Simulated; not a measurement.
## Electronic structure of SnO₂ in real space

```
CELL_PARAMETERS angstrom
2.62619 -2.62619 0.00000
2.62619 2.62619 0.00000
0.00000 0.00000 5.03426
ATOMIC_POSITIONS crystal
Sn 0.00000 0.00000 0.00000
Sn 0.50000 0.50000 0.50000
O 0.00000 0.50000 0.25000
O 0.50000 0.00000 0.75000
O 0.50000 0.00000 0.25000
O 0.00000 0.50000 0.75000
```

Space group I4/mmm; started from the fluorite prototype, which need not be the ambient phase; changed on purpose from its base cell (epitaxial xy strain +3.7%); computed pressure about −15 GPa in this cell.

The calculation used an electronic-structure code, DFT, HSE06, plane waves, PAW.

The density is the valence pseudo-density of a PAW calculation; it isn't the true density close to the nuclei.

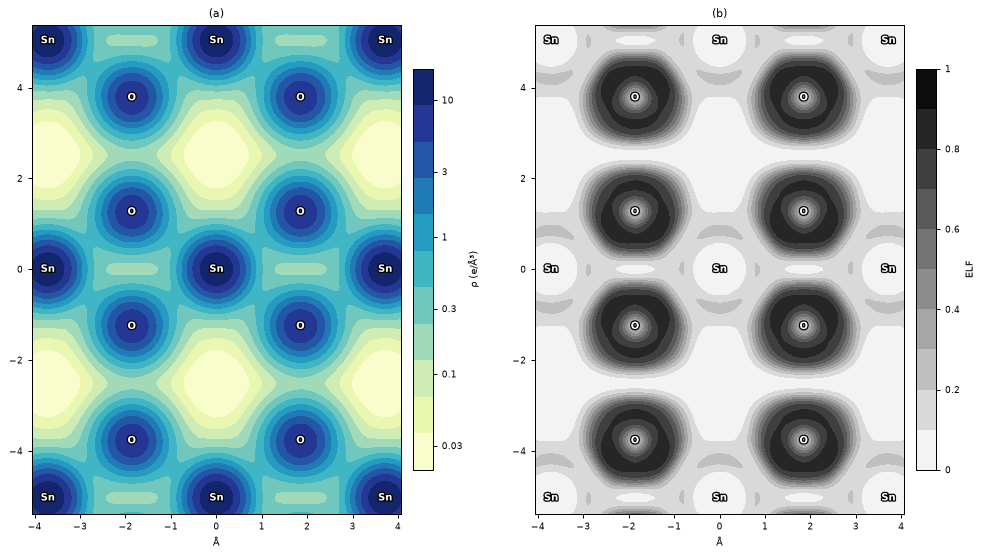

Figure 1. (a) valence charge density (pseudo); (b) ELF on the (100) plane of the conventional cell.

What does the map show?

Atoms in the plane: Sn and O.
Sn–O (2.24 Å): ρ at the midpoint is about 0.45 e/Å³; the ELF peaks at about 0.85 in the valence shell of O, 0.6 Å from its nucleus, and is about 0.25 at the midpoint: no localised pair shows between them.
Between the atoms the lowest density in this plane is 0.01 e/Å³.

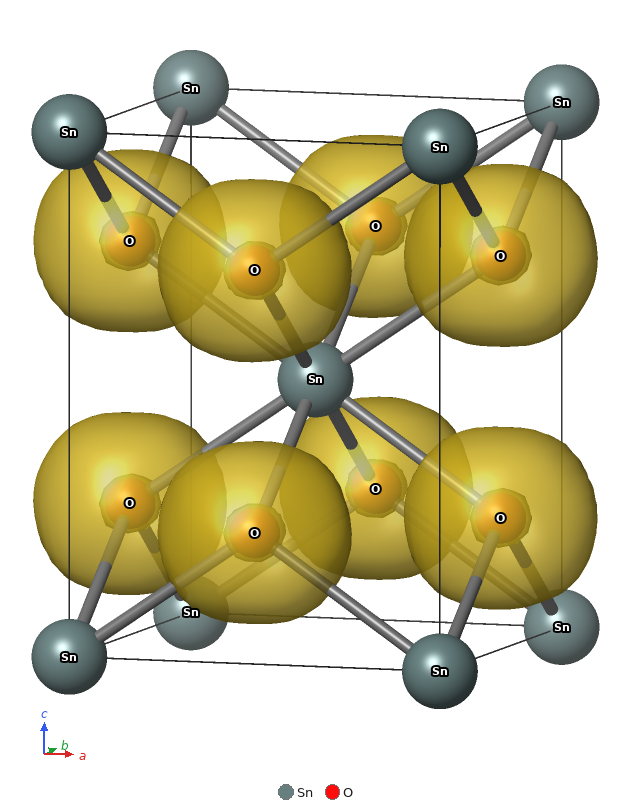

Figure 2. Isosurface of the electron localisation function at 0.6 (yellow), seen slightly off an axis. Core shells and regions of very low density are left out. Sticks mark near contacts.

What do the ELF domains correspond to?

The surface consists of four regions wrapped around O (the valence shell of each), counted in one cell of 6 atoms. Any copies at cell faces, edges or corners count once.

Does the calculation make it a metal, or give it a gap?

It is gapped, with a Kohn–Sham gap of 0.70 eV at the computed k-points, an upper bound to the gap of this method.

The HSE06 single point behind this (3 atoms in its input) took 35 s of wall time on 4 threads (processor not recorded). The command was `dft run input.yaml --threads 4 --pin off --max-ram 3686MiB --backend cpu --events-out ev --progress --plain --runs-dir out`. The program was a development build.
